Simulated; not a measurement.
## Geometry relaxation of Zr8S7 (part 3 of 3)

Zr8S7 (15 atoms in the cell); DFT PBE, scalar-relativistic, plane waves, PAW, no spin polarisation; cutoff 420 eV, 2×2×2 k-mesh, Gaussian smearing of 0.1 eV. The structure was built on a prototype by a generator; it need not be a known phase. It belongs to a series of runs on one base structure; here: 1 of 8 S atoms taken out at random.

Geometry of the input (Å; fractional positions):
```
-5.2285  0.0000  5.2285
-5.2285  -5.2285  0.0000
0.0000  -5.2285  5.2285
Zr 0.5016  0.9986  0.9981
Zr 0.5045  0.4950  0.0056
Zr 0.4976  0.9981  0.5035
Zr 0.4959  0.5065  0.4959
Zr 0.0066  0.0008  0.9968
Zr 0.0024  0.4983  0.0010
Zr 0.0011  0.0020  0.4987
Zr 0.9998  0.5026  0.5041
S  0.2490  0.7511  0.2519
S  0.2507  0.2519  0.2497
S  0.2526  0.2537  0.7454
S  0.7525  0.7517  0.2470
S  0.7550  0.2448  0.2507
S  0.7500  0.7566  0.7465
S  0.7516  0.2538  0.7409
```

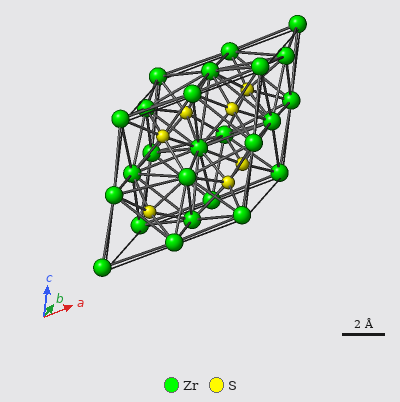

The geometry at step 10 of the log (ball-and-stick view of the reduced cell, seen slightly off an axis).

## Trajectory as extended XYZ, continued
```
15
Lattice="-4.9307 0.4386 4.9319 -4.9311 -4.9329 -0.4390 0.4373 -4.9312 4.9306" Properties=species:S:1:pos:R:3:forces:R:3 step=3 energy=-39805.17927 pressure_GPa=2.19
Zr   -6.8201   -9.6718    7.0206    0.3391  -0.1310   0.1857
Zr   -4.9840   -2.2011    2.2284   -0.2424  -0.0684   0.0827
Zr   -7.2076   -7.1737    4.5175    0.0113  -0.1139   0.1153
Zr   -4.8052   -4.7291    4.6104   -0.0384   0.0324  -0.2192
Zr    0.3298   -4.9368    4.8489   -0.2283  -0.0631   0.0151
Zr   -2.5140   -2.4425   -0.2105    0.1378   0.1648  -0.2054
Zr    0.1889   -2.4208    2.4600   -0.1142   0.3482  -0.0097
Zr   -7.0758   -4.5725    7.2892    0.2297  -0.1311   0.1950
S    -4.7074   -4.7685    2.0462    0.2544   0.0693  -0.1242
S    -2.3954   -2.4013    2.3723   -0.0040  -0.0886   0.0046
S    -2.2305   -4.8106    4.9045   -0.0937  -0.0832   0.0975
S    -7.3812   -4.5876    4.6822    0.0075  -0.0467   0.0345
S    -4.8644   -2.1507    4.8034   -0.0073   0.1063   0.0512
S    -7.0969   -7.1134    7.0932   -0.2818  -0.1606  -0.1158
S    -4.4832   -4.5716    7.2134    0.0302   0.1657  -0.1074
15
Lattice="-4.9868 0.4365 4.9845 -4.9754 -4.9744 -0.4250 0.4270 -4.9764 4.9750" Properties=species:S:1:pos:R:3:forces:R:3 step=4 energy=-39805.32469 pressure_GPa=-1.27
Zr   -6.7660   -9.8193    7.1882   -0.0564  -0.1414   0.0075
Zr   -5.0893   -2.1625    2.2644   -0.1651  -0.0351   0.0308
Zr   -7.3347   -7.2561    4.5830    0.0848  -0.0106  -0.0322
Zr   -4.9041   -4.7471    4.5902    0.0085  -0.0236   0.0439
Zr    0.2642   -4.9957    4.8335    0.0880   0.0384   0.1030
Zr   -2.5417   -2.4698   -0.2066    0.1402   0.1928  -0.3448
Zr    0.1257   -2.3653    2.4464   -0.1471   0.2649   0.0486
Zr   -7.0327   -4.6847    7.4590   -0.1340  -0.1115   0.0120
S    -4.6089   -4.7488    2.0201   -0.3859   0.0404   0.0533
S    -2.4739   -2.4871    2.4025    0.1671   0.1736  -0.0219
S    -2.3220   -4.8696    5.0346    0.2916  -0.1893  -0.1680
S    -7.5044   -4.6439    4.8227    0.3367  -0.0630  -0.3346
S    -4.9451   -2.1628    4.8437   -0.0338   0.1212  -0.0218
S    -7.2564   -7.2485    7.1645    0.1241   0.0783   0.1525
S    -4.4345   -4.5335    7.2116   -0.3189  -0.3349   0.4717
15
Lattice="-5.0350 0.1820 5.0281 -5.0378 -5.0173 -0.1847 0.3076 -5.1401 5.1537" Properties=species:S:1:pos:R:3:forces:R:3 step=5 energy=-39805.55548 pressure_GPa=-0.16
Zr   -6.9970  -10.2370    7.6919    0.2742  -0.2752   0.1912
Zr   -5.1783   -2.3535    2.3906   -0.0794   0.1860  -0.1750
Zr   -7.4449   -7.4233    4.8018   -0.1499  -0.0093   0.0127
Zr   -4.9868   -4.9633    4.8971   -0.0877  -0.0750  -0.1313
Zr    0.1749   -5.1062    5.0936   -0.1047   0.1502  -0.1627
Zr   -2.5284   -2.3897   -0.2440   -0.2418  -0.2330   0.2518
Zr    0.0403   -2.4600    2.5281   -0.1001   0.1494   0.1496
Zr   -7.2213   -5.1263    7.7819   -0.0393   0.1131  -0.1697
S    -4.7286   -4.9125    2.3296   -0.1759  -0.0631  -0.0020
S    -2.5405   -2.6604    2.3918    0.0299   0.0227   0.0047
S    -2.4015   -5.0084    5.3017    0.1608   0.0349  -0.0435
S    -7.5665   -4.8336    5.1195    0.0036   0.0449  -0.0015
S    -5.0124   -2.3565    4.9571    0.2653  -0.1296   0.1079
S    -7.4469   -7.6682    7.4083    0.2060   0.0443   0.0289
S    -4.6294   -4.9156    7.5438    0.0389   0.0396  -0.0611
15
Lattice="-5.0951 0.1228 5.1036 -5.0960 -5.0946 -0.1237 0.1802 -5.1511 5.1611" Properties=species:S:1:pos:R:3:forces:R:3 step=6 energy=-39805.63660 pressure_GPa=-0.87
Zr   -7.2138  -10.3719    7.7976    0.2800  -0.1050   0.0782
Zr   -5.2250   -2.3839    2.4619   -0.1914   0.1529  -0.1254
Zr   -7.6053   -7.5601    4.9389   -0.0488   0.0344  -0.0394
Zr   -5.1022   -5.0432    4.9324   -0.1249  -0.1537  -0.0403
Zr    0.0554   -5.1121    5.0609   -0.1755   0.0998  -0.1184
Zr   -2.5830   -2.4651   -0.1648   -0.0424  -0.0642   0.0400
Zr   -0.0171   -2.4329    2.5535   -0.1082   0.0472   0.1948
Zr   -7.3866   -5.2243    7.8707    0.1871   0.0341  -0.0600
S    -4.8291   -4.9594    2.3629   -0.1463  -0.0262  -0.0165
S    -2.5980   -2.7002    2.4671   -0.0044   0.0139  -0.0601
S    -2.5160   -5.0798    5.3256    0.0637   0.1041   0.0338
S    -7.6844   -4.9675    5.2125   -0.0222   0.0803   0.0048
S    -5.1049   -2.4279    5.0479    0.1601  -0.0931   0.0524
S    -7.6208   -7.7801    7.5548    0.1310  -0.0163  -0.0220
S    -4.7877   -4.9483    7.5793    0.0425  -0.1084   0.0781
15
Lattice="-5.1556 0.1058 5.0478 -5.1537 -5.0850 -0.1039 0.1499 -5.1309 5.0918" Properties=species:S:1:pos:R:3:forces:R:3 step=7 energy=-39805.60888 pressure_GPa=0.43 accepted=F
Zr   -7.2272  -10.3727    7.6753   -0.1997   0.0888   0.0019
Zr   -5.3419   -2.3989    2.3758    0.2045   0.1016   0.1452
Zr   -7.7787   -7.4760    4.8888    0.2684  -0.0799   0.0430
Zr   -5.2303   -5.1349    4.9384    0.0230   0.0203  -0.1831
Zr   -0.0570   -5.0898    5.0206    0.2804   0.0443  -0.1683
Zr   -2.5441   -2.4099   -0.1375   -0.5526  -0.0743   0.0517
Zr   -0.0487   -2.4774    2.6648   -0.0615   0.2191  -0.1868
Zr   -7.3995   -5.1986    7.6922   -0.0370  -0.0257   0.1013
S    -4.8393   -4.9851    2.3785   -0.1083  -0.0329   0.0369
S    -2.6588   -2.6882    2.4268   -0.0151   0.0380   0.1225
S    -2.6040   -5.0047    5.2114    0.0213  -0.0434  -0.0042
S    -7.8380   -4.8949    5.1020    0.0440  -0.1531  -0.0473
S    -5.1672   -2.4746    5.0262    0.0405   0.0064   0.0549
S    -7.7428   -7.7702    7.4737    0.0620  -0.0730   0.0294
S    -4.7895   -4.9795    7.5280    0.0299  -0.0361   0.0028
15
Lattice="-5.1133 0.0427 5.1108 -5.1168 -5.1150 -0.0462 0.1016 -5.1703 5.1696" Properties=species:S:1:pos:R:3:forces:R:3 step=8 energy=-39805.68946 pressure_GPa=0.83
Zr   -7.2704  -10.4931    7.9003   -0.1126   0.1620  -0.0924
Zr   -5.2699   -2.4059    2.4733   -0.0027  -0.0293  -0.0068
Zr   -7.6815   -7.5986    5.0143   -0.0046  -0.0590   0.0512
Zr   -5.1840   -5.1616    4.9748    0.1128  -0.0797   0.1145
Zr   -0.0491   -5.1127    5.0463   -0.0232   0.0192   0.0319
Zr   -2.6104   -2.4608   -0.1199   -0.0762   0.0061   0.0167
Zr   -0.0713   -2.4325    2.6317    0.1254  -0.1716   0.0578
Zr   -7.4143   -5.3320    7.9024    0.1351   0.1244  -0.1086
S    -4.8538   -4.9908    2.4154   -0.0867  -0.0165   0.0012
S    -2.6413   -2.7435    2.4838   -0.0327  -0.0280  -0.0186
S    -2.5895   -5.0959    5.3531   -0.0058   0.0645  -0.0108
S    -7.7519   -5.0223    5.2693   -0.0603   0.0264   0.0394
S    -5.1429   -2.5172    5.0938    0.0583  -0.0236   0.0240
S    -7.7061   -7.8919    7.6264   -0.0109  -0.0087  -0.0683
S    -4.8256   -5.0271    7.6094   -0.0158   0.0137  -0.0312
15
Lattice="-5.1134 0.0612 5.1155 -5.1065 -5.1108 -0.0543 0.1247 -5.1812 5.1789" Properties=species:S:1:pos:R:3:forces:R:3 step=9 energy=-39805.69803 pressure_GPa=-0.04
Zr   -7.2696  -10.4671    7.9034    0.1814  -0.0463  -0.0441
Zr   -5.2450   -2.4003    2.4998    0.0225   0.0584  -0.0522
Zr   -7.6759   -7.5815    5.0028    0.0160   0.0196  -0.0094
Zr   -5.1640   -5.2190    4.9896   -0.0649   0.0643   0.0126
Zr   -0.0197   -5.1452    5.0529    0.0555   0.0169  -0.0662
Zr   -2.6377   -2.4408   -0.1388   -0.0043  -0.0481   0.0239
Zr   -0.0481   -2.4661    2.6776   -0.0979   0.0280  -0.0129
Zr   -7.3612   -5.2759    7.8826   -0.0322  -0.0270   0.0116
S    -4.8562   -5.0046    2.4210   -0.0302   0.0037   0.0190
S    -2.6264   -2.7226    2.4708   -0.0585   0.0086   0.0590
S    -2.5626   -5.0795    5.3383   -0.0256  -0.0157   0.0489
S    -7.7402   -4.9921    5.2681   -0.0679  -0.0662  -0.0287
S    -5.1572   -2.5381    5.1255    0.0782   0.0411  -0.0312
S    -7.6631   -7.8499    7.6108   -0.0641  -0.0542   0.0393
S    -4.7933   -5.0256    7.6100    0.0921   0.0168   0.0304
15
Lattice="-5.1452 0.0583 5.1147 -5.1425 -5.1034 -0.0557 0.1071 -5.1548 5.1634" Properties=species:S:1:pos:R:3:forces:R:3 step=10 energy=-39805.70198 pressure_GPa=-0.13
Zr   -7.2869  -10.4286    7.8555   -0.1875   0.0621   0.0290
Zr   -5.3077   -2.3857    2.4557    0.0167  -0.0565   0.0952
Zr   -7.7159   -7.5932    5.0276   -0.0213   0.0188  -0.0498
Zr   -5.2293   -5.1598    4.9957    0.0800  -0.0765  -0.0582
Zr   -0.0492   -5.0931    5.0318   -0.0098  -0.0027   0.0541
Zr   -2.6301   -2.4792   -0.1016   -0.0771   0.0460  -0.0229
Zr   -0.0910   -2.4515    2.6673    0.1061   0.0091  -0.0055
Zr   -7.4054   -5.2593    7.8494    0.0738   0.0548  -0.0321
S    -4.8701   -4.9871    2.4196    0.0077  -0.0259   0.0068
S    -2.6765   -2.7076    2.4993    0.0253   0.0091  -0.0002
S    -2.6067   -5.0939    5.3099   -0.0033   0.0155  -0.0066
S    -7.8175   -5.0156    5.2368    0.0468   0.0076   0.0006
S    -5.1734   -2.5041    5.1026    0.0066  -0.0355   0.0180
S    -7.7601   -7.8305    7.6354    0.0557   0.0371  -0.0280
S    -4.8050   -4.9949    7.6022   -0.1198  -0.0629  -0.0003
15
Lattice="-5.1463 0.0378 5.1182 -5.1458 -5.1194 -0.0373 0.0899 -5.1719 5.1703" Properties=species:S:1:pos:R:3:forces:R:3 step=11 energy=-39805.71428 pressure_GPa=0.03
Zr   -7.3273  -10.4731    7.8914   -0.0118   0.0157  -0.0083
Zr   -5.2989   -2.4108    2.4862    0.0082  -0.0160   0.0312
Zr   -7.7389   -7.6100    5.0342    0.0169   0.0261  -0.0281
Zr   -5.2320   -5.2152    5.0047    0.0025  -0.0066  -0.0197
Zr   -0.0642   -5.1209    5.0421    0.0125  -0.0106   0.0136
Zr   -2.6453   -2.4665   -0.1071   -0.0433   0.0011   0.0016
Zr   -0.0848   -2.4633    2.6812    0.0008   0.0196  -0.0123
Zr   -7.4156   -5.2929    7.8686    0.0389   0.0047   0.0006
S    -4.8869   -5.0141    2.4361    0.0156  -0.0015   0.0048
S    -2.6714   -2.7212    2.4935   -0.0119  -0.0090   0.0113
S    -2.6169   -5.0965    5.3246   -0.0083  -0.0287  -0.0092
S    -7.8186   -5.0309    5.2604   -0.0086  -0.0144   0.0054
S    -5.1861   -2.5434    5.1230    0.0020  -0.0037   0.0054
S    -7.7620   -7.8675    7.6401   -0.0090   0.0092   0.0189
S    -4.8315   -5.0363    7.6145   -0.0045   0.0140  -0.0152
15
Lattice="-5.1748 0.0367 5.1224 -5.1766 -5.1226 -0.0385 0.0665 -5.1506 5.1523" Properties=species:S:1:pos:R:3:forces:R:3 step=12 energy=-39805.70807 pressure_GPa=-0.03 accepted=F
Zr   -7.3690  -10.4247    7.8509   -0.1243  -0.0349   0.0250
Zr   -5.3280   -2.4186    2.4947    0.0155  -0.0276   0.0119
Zr   -7.8466   -7.6206    5.0377    0.2145   0.0838  -0.0805
Zr   -5.2791   -5.2224    4.9963    0.0365   0.0218  -0.0142
Zr   -0.0858   -5.1016    5.0296    0.0096  -0.0124   0.0212
Zr   -2.6859   -2.4936   -0.0880   -0.0225   0.0301  -0.0350
Zr   -0.1035   -2.4525    2.6785    0.0394   0.0120  -0.0134
Zr   -7.4299   -5.2547    7.8415   -0.0400  -0.0385   0.0368
S    -4.8952   -5.0162    2.4367   -0.0087   0.0265  -0.0177
S    -2.6936   -2.6950    2.5031   -0.0484   0.0148   0.0315
S    -2.6502   -5.0999    5.2885   -0.0350   0.0077   0.0394
S    -7.8694   -5.0476    5.2431   -0.0451  -0.0285  -0.0204
S    -5.2495   -2.5454    5.1252    0.0077  -0.0446   0.0427
S    -7.8241   -7.8239    7.6415   -0.0548  -0.0486  -0.0050
S    -4.8566   -5.0229    7.6039    0.0554   0.0385  -0.0224
15
Lattice="-5.1634 0.0363 5.1246 -5.1628 -5.1249 -0.0358 0.0706 -5.1597 5.1589" Properties=species:S:1:pos:R:3:forces:R:3 step=13 energy=-39805.71750 pressure_GPa=0.04
Zr   -7.3678  -10.4551    7.8758    0.0051   0.0046  -0.0097
Zr   -5.3165   -2.4162    2.5004    0.0072  -0.0128   0.0078
Zr   -7.7815   -7.6127    5.0331    0.0463   0.0285  -0.0254
Zr   -5.2606   -5.2232    5.0004   -0.0094  -0.0008  -0.0096
Zr   -0.0827   -5.1137    5.0327    0.0058  -0.0109   0.0115
Zr   -2.6668   -2.4774   -0.1005   -0.0211   0.0052  -0.0066
Zr   -0.0976   -2.4549    2.6799   -0.0080   0.0122   0.0038
Zr   -7.4333   -5.2792    7.8617    0.0144  -0.0012  -0.0008
S    -4.9003   -5.0165    2.4376   -0.0050   0.0104  -0.0103
S    -2.6877   -2.7115    2.4972   -0.0116  -0.0027   0.0078
S    -2.6411   -5.0952    5.3082   -0.0093  -0.0157   0.0075
S    -7.8505   -5.0399    5.2574   -0.0122  -0.0094   0.0033
S    -5.2144   -2.5498    5.1320    0.0006  -0.0080   0.0072
S    -7.8041   -7.8511    7.6409   -0.0106  -0.0066   0.0179
S    -4.8554   -5.0276    7.6090    0.0078   0.0072  -0.0044
15
Lattice="-5.1927 0.0244 5.1378 -5.1935 -5.1379 -0.0252 0.0339 -5.1466 5.1474" Properties=species:S:1:pos:R:3:forces:R:3 step=14 energy=-39805.71933 pressure_GPa=0.05
Zr   -7.4422  -10.4447    7.8675   -0.0018  -0.0044  -0.0032
Zr   -5.3482   -2.4327    2.5249    0.0000  -0.0041  -0.0075
Zr   -7.8411   -7.6249    5.0431    0.0461   0.0182  -0.0147
Zr   -5.3160   -5.2441    5.0032    0.0068   0.0138   0.0048
Zr   -0.1217   -5.1108    5.0247    0.0019  -0.0068   0.0050
Zr   -2.6958   -2.4925   -0.0882    0.0042   0.0020  -0.0075
Zr   -0.1225   -2.4455    2.6855    0.0027  -0.0032  -0.0016
Zr   -7.4738   -5.2751    7.8611   -0.0184  -0.0176   0.0150
S    -4.9312   -5.0266    2.4465   -0.0134   0.0121  -0.0089
S    -2.7169   -2.7025    2.5057   -0.0093  -0.0093  -0.0040
S    -2.6884   -5.0987    5.2925   -0.0022   0.0049   0.0118
S    -7.9100   -5.0623    5.2626   -0.0102   0.0070   0.0085
S    -5.2549   -2.5704    5.1526    0.0025  -0.0037   0.0052
S    -7.8804   -7.8445    7.6559   -0.0092  -0.0169  -0.0018
S    -4.9024   -5.0291    7.6116    0.0003   0.0078  -0.0010
15
Lattice="-5.1972 0.0281 5.1517 -5.1959 -5.1536 -0.0268 0.0279 -5.1547 5.1515" Properties=species:S:1:pos:R:3:forces:R:3 step=15 energy=-39805.67105 pressure_GPa=-0.36 accepted=F
Zr   -7.4788  -10.5062    7.9077    0.0165   0.1008  -0.0655
Zr   -5.3661   -2.4381    2.5410    0.0354   0.0406   0.0351
Zr   -7.7557   -7.5891    5.0037   -0.2208  -0.1710   0.1559
Zr   -5.3347   -5.2535    5.0102    0.0169   0.0418   0.0259
Zr   -0.1409   -5.1395    5.0309    0.0318   0.0015  -0.0380
Zr   -2.6351   -2.4563   -0.1314   -0.0813  -0.0283   0.0519
Zr   -0.1385   -2.4455    2.6980    0.0199  -0.0230  -0.0628
Zr   -7.5195   -5.3301    7.9136    0.0007   0.0825  -0.0710
S    -4.9655   -5.0297    2.4425   -0.0609  -0.1189   0.1061
S    -2.7329   -2.7488    2.4689    0.1179   0.1214   0.0611
S    -2.7049   -5.0626    5.3364    0.0989  -0.1374  -0.1497
S    -7.9308   -5.0275    5.3079    0.1319  -0.0680  -0.1294
S    -5.1948   -2.5869    5.1784   -0.0784   0.1098  -0.1161
S    -7.9048   -7.9051    7.6272    0.1309   0.1543   0.1216
S    -4.9349   -5.0330    7.6265   -0.1595  -0.1062   0.0751
15
Lattice="-5.1956 0.0250 5.1442 -5.1954 -5.1431 -0.0248 0.0294 -5.1477 5.1486" Properties=species:S:1:pos:R:3:forces:R:3 step=16 energy=-39805.71981 pressure_GPa=-0.10
Zr   -7.4564  -10.4548    7.8742    0.0170  -0.0063   0.0103
Zr   -5.3525   -2.4349    2.5282   -0.0083  -0.0020   0.0026
Zr   -7.8271   -7.6253    5.0433   -0.0144   0.0027  -0.0032
Zr   -5.3201   -5.2390    5.0085   -0.0067  -0.0152  -0.0192
Zr   -0.1265   -5.1154    5.0267   -0.0120   0.0045   0.0020
Zr   -2.6874   -2.4911   -0.0923   -0.0050   0.0091  -0.0051
Zr   -0.1257   -2.4462    2.6832   -0.0017   0.0176   0.0114
Zr   -7.4917   -5.2859    7.8739    0.0178   0.0040  -0.0063
S    -4.9437   -5.0293    2.4483    0.0163   0.0012  -0.0052
S    -2.7201   -2.7090    2.5039   -0.0026  -0.0048   0.0068
S    -2.6922   -5.0980    5.2991   -0.0089   0.0022   0.0064
S    -7.9148   -5.0614    5.2712   -0.0019  -0.0081   0.0062
S    -5.2473   -2.5695    5.1564    0.0069  -0.0084   0.0065
S    -7.8888   -7.8553    7.6597   -0.0053  -0.0020  -0.0033
S    -4.9180   -5.0311    7.6194    0.0088   0.0054  -0.0099
15
Lattice="-5.1956 0.0250 5.1442 -5.1954 -5.1431 -0.0248 0.0294 -5.1477 5.1486" Properties=species:S:1:pos:R:3:forces:R:3 step=17 energy=-39805.71859 pressure_GPa=-0.11
Zr   -7.4564  -10.4548    7.8742    0.0170  -0.0063   0.0103
Zr   -5.3525   -2.4349    2.5282   -0.0083  -0.0021   0.0025
Zr   -7.8271   -7.6253    5.0433   -0.0144   0.0027  -0.0032
Zr   -5.3201   -5.2390    5.0085   -0.0067  -0.0152  -0.0192
Zr   -0.1265   -5.1154    5.0267   -0.0120   0.0046   0.0020
Zr   -2.6874   -2.4911   -0.0923   -0.0051   0.0091  -0.0051
Zr   -0.1257   -2.4462    2.6832   -0.0017   0.0175   0.0114
Zr   -7.4917   -5.2859    7.8739    0.0179   0.0041  -0.0063
S    -4.9437   -5.0293    2.4483    0.0163   0.0012  -0.0052
S    -2.7201   -2.7090    2.5039   -0.0026  -0.0048   0.0068
S    -2.6922   -5.0980    5.2991   -0.0089   0.0023   0.0065
S    -7.9148   -5.0614    5.2712   -0.0019  -0.0081   0.0062
S    -5.2473   -2.5695    5.1564    0.0069  -0.0084   0.0066
S    -7.8888   -7.8553    7.6597   -0.0053  -0.0021  -0.0033
S    -4.9180   -5.0311    7.6194    0.0089   0.0055  -0.0099
```

The PBE cell relaxation behind this (15 atoms in its input) took 19 s (wall time) on 4 threads of AMD EPYC 9R45 (Zen 5), with a peak memory of 0.86 GiB. Command: `dft run input.yaml --threads 4 --pin off --max-ram 9216MiB --backend cpu --events-out ev --progress --plain --runs-dir out`. The host was shared with other jobs. The program was a development build.
